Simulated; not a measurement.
## Run report: RuN, single-point calculation

RuN (2 atoms in the cell), computed with DFT, LDA, plane waves, PAW.

The run did not end well.

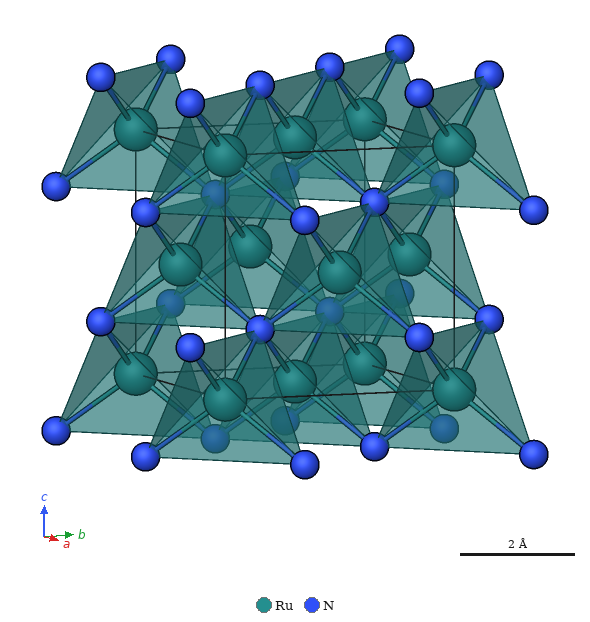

Figure 1. The structure as given in the input (polyhedral view of the cell 4 times as large as that of the calculation, set on its symmetry axes, seen slightly off an axis; polyhedra are completed across the faces of the cell).

### Input
```yaml
crystal:
  lattice:
    - [0.0, 2.1583509857, 2.1583509857]
    - [2.1583509857, 0.0, 2.1583509857]
    - [2.1583509857, 2.1583509857, 0.0]
  atoms:
    - { symbol: Ru, position: [0.0, 0.0, 0.0] }
    - { symbol: "N", position: [0.25, 0.25, 0.25] }
kpoints:
  mp_grid: { grid: [17, 17, 17] }
scf:
  occupations: { method: fermi_dirac, width: 0.1 }
  lower_state_search: full
hamiltonian:
  xc: lda
  pseudopotentials: { kind: paw, partial_waves: polarizable }
output:
  forces: true
  stress: true
  eigenvalues: true
basis:
  ecutwfc: "40.4 Ry"
```

Run on 1 thread of Arm Neoverse V1, 24 GiB of memory available, shared host.

Launch command:
```bash
dft run input.yaml --threads 1 --pin off --max-ram 2048MiB --backend cpu --events-out ev --progress --plain --runs-dir out
```

### What the program printed
```
the run goes by scf.lower_state_search full: where its kind and settings allow, a search for a lower-energy state can add stability tests and further SCF calculations, which can take many times as long as the SCF (see the manual's entry of the key); standard usually adds fewer, off none
Engine: dft, aarch64-unknown-linux-gnu
Pseudopotentials: kind: paw
Pseudopotential: Ru, paw, valence charge 16, recommended cutoff 420 eV (normal), Ru.paw
Pseudopotential: N, paw, valence charge 5, recommended cutoff 420 eV (normal), N.paw
Functional definition: SPW92
  exchange = slater_x
  correlation = pw_c
Crystal: 2 atoms, lattice volume = 20.109 Å³
Basis set: ecut = 549.6700021689576 eV, 609 PW (Γ)
Bands: 15, of which v1, the nominal top of the filled ones, is band 11 counted from 1 (10 counted from 0)
Symmetry: 24 space group operations
Space group: F-43m (ITA 216), of the structure as read, at distance tolerance 2.7e-5 Å
k-points: 165 of 4913 (time reversal used)
Non-local potential: Ru, projectors of the file, l = 0: 3, l = 1: 2, l = 2: 2, l = 3: 1
Non-local potential: N, projectors of the file, l = 0: 2, l = 1: 2, l = 2: 1
PAW form: soft (Blöchl's): semilocal exchange-correlation on the pseudo side does not see the compensation charge
PAW frozen core: Ru, regenerated for the run's functional, and the local potential with it (the file was generated under x = pbe(κ = 0.804, μ = 0.2195149727645171), c = pbe(β = 0.06672455060314922))
PAW frozen core: N, regenerated for the run's functional, and the local potential with it (the file was generated under x = pbe(κ = 0.804, μ = 0.2195149727645171), c = pbe(β = 0.06672455060314922))
PAW one-centre angular grid: Ru, 590 points (default); XC on 64 Gauss nodes
PAW one-centre angular grid: N, 110 points (default); XC on 64 Gauss nodes
Initial density: superposition of atomic densities (neutral atoms: chi_scale 0, normalization atom), corrected by the library's trained network
Initial wavefunctions: pseudopotential atomic-orbital guess
Functional: x = slater, c = lda
Partial waves of N: polarizable
Partial waves of Ru: polarizable
SCF iter   1: F=—  HF=-6131.624482 eV  |F-HF|=—  |Δ(HF+E_count)|=         —  Δρ=1.17e-2  dr2=1.83e-2  ethr=1.77e-3  ⟨swp⟩=5.0  Hψ=13913  notcnv=0
preconditioner: auto → none  [metal: Δε(μ)=0.019 eV  Ē_g=12.507 eV  σ=0.100 eV  W_gap=0.05  n_scr=8 (ndim 8)  ℏωp=29.9 eV  f_vac=0.004  D(μ)=1.18/eV (n_scr^D=14)  sad-step TF]
SCF iter   2: F=—  HF=-6131.621975 eV  |F-HF|=—  |Δ(HF+E_count)|=   2.51e-3  Δρ=6.90e-3  dr2=7.68e-3  ethr=8.70e-5  ⟨swp⟩=1.2  Hψ=3829  notcnv=0
SCF iter   3: F=—  HF=-6131.620761 eV  |F-HF|=—  |Δ(HF+E_count)|=   1.21e-3  Δρ=1.03e-3  dr2=1.85e-4  ethr=3.66e-5  ⟨swp⟩=2.1  Hψ=3043  notcnv=0
SCF iter   4: F=—  HF=-6131.620679 eV  |F-HF|=—  |Δ(HF+E_count)|=   8.21e-5  Δρ=2.32e-4  dr2=4.29e-6  ethr=8.82e-7  ⟨swp⟩=2.4  Hψ=3817  notcnv=0
SCF iter   5: F=—  HF=-6131.620676 eV  |F-HF|=—  |Δ(HF+E_count)|=   2.64e-6  Δρ=3.51e-5  dr2=1.37e-7  ethr=2.05e-8  ⟨swp⟩=2.6  Hψ=4244  notcnv=0
SCF iter   6: F=-6131.620676 eV  HF=-6131.620676 eV  |F-HF|=1.10e-10  |Δ(HF+E_count)|=   4.69e-8  Δρ=2.76e-6  dr2=4.78e-10  ethr=4.76e-10  ⟨swp⟩=5.1  Hψ=11097  notcnv=0
SCF 1 converged in 6 iterations: F = -6131.620676 eV  dr2 = 4.78e-10
  greatest PAW one-centre occupation: 0.999 electrons in one spin orbital (limit 2), on the Ru atom at site 0 (counted from 0), in its partial waves of l = 0
Symmetry: 1 space group operations
k-points: 2457 of 4913 (time reversal used)
Initial density: read from a saved state, or passed on in memory by an earlier SCF of this step, an earlier step, the calling program or the single point that the run made first
Partial waves of N: polarizable
Partial waves of Ru: polarizable
iter 1 solved again at ethr=1.35e-8 eV; its pass at ethr=3.10e-3 eV (dr2=2.84e-6 eV) is discarded
SCF iter   1: F=—  HF=-6131.620676 eV  |F-HF|=—  |Δ(HF+E_count)|=         —  Δρ=2.59e-6  dr2=4.93e-10  ethr=1.35e-8  ⟨swp⟩=3.1  Hψ=313218  notcnv=0
preconditioner: auto → none  [metal: Δε(μ)=0.029 eV  Ē_g=12.494 eV  σ=0.100 eV  W_gap=0.07  n_scr=8 (ndim 8)  ℏωp=29.9 eV  f_vac=0.000  D(μ)=1.18/eV (n_scr^D=14)]
iter 2 did not close the SCF: its close was put off for the readings that it lacked (scf_convergence_deferred on its scf_iter line)
SCF iter   2: F=-6131.620676 eV  HF=-6131.620676 eV  |F-HF|=6.00e-11  |Δ(HF+E_count)|=   1.35e-9  Δρ=1.48e-6  dr2=1.15e-10  ethr=2.35e-12  ⟨swp⟩=2.8  Hψ=72768  notcnv=0
iter 3 did not close the SCF: its close was put off for the readings that it lacked (scf_convergence_deferred on its scf_iter line)
SCF iter   3: F=-6131.620676 eV  HF=-6131.620676 eV  |F-HF|=9.09e-13  |Δ(HF+E_count)|=  6.18e-11  Δρ=2.26e-7  dr2=3.60e-12  ethr=1.00e-12  ⟨swp⟩=1.0  Hψ=36856  notcnv=0
iter 4 did not close the SCF: its close was put off for the readings that it lacked (scf_convergence_deferred on its scf_iter line)
SCF iter   4: F=-6131.620676 eV  HF=-6131.620676 eV  |F-HF|=3.64e-12  |Δ(HF+E_count)|=  3.64e-12  Δρ=4.57e-8  dr2=9.87e-14  ethr=1.00e-12  ⟨swp⟩=1.0  Hψ=36855  notcnv=0
iter 5 did not close the SCF: its close was put off for the readings that it lacked (scf_convergence_deferred on its scf_iter line)
SCF iter   5: F=-6131.620676 eV  HF=-6131.620676 eV  |F-HF|=0.00e0  |Δ(HF+E_count)|=  3.64e-12  Δρ=1.81e-8  dr2=2.13e-14  ethr=1.00e-12  ⟨swp⟩=1.0  Hψ=36855  notcnv=0
SCF iter   6: F=-6131.620676 eV  HF=-6131.620676 eV  |F-HF|=1.82e-12  |Δ(HF+E_count)|=  1.82e-12  Δρ=3.13e-9  dr2=8.97e-16  ethr=1.00e-12  ⟨swp⟩=1.0  Hψ=83538  notcnv=0
SCF 2 converged in 6 iterations: F = -6131.620676 eV  dr2 = 8.97e-16
```

### Outcome

| quantity | value |
| --- | --- |
| outcome | stopped at the time limit |
| space group (tolerance 0.01 Å) | F-43m (216) |
| wall time | 2.2 min |
| peak memory | 1.7 GiB |

### What went wrong

Settings chosen away from the usual ones: scf.lower_state_search = "full", basis.ecutwfc = "40.4 Ry". The run was cut off by its time limit, so the output is incomplete.
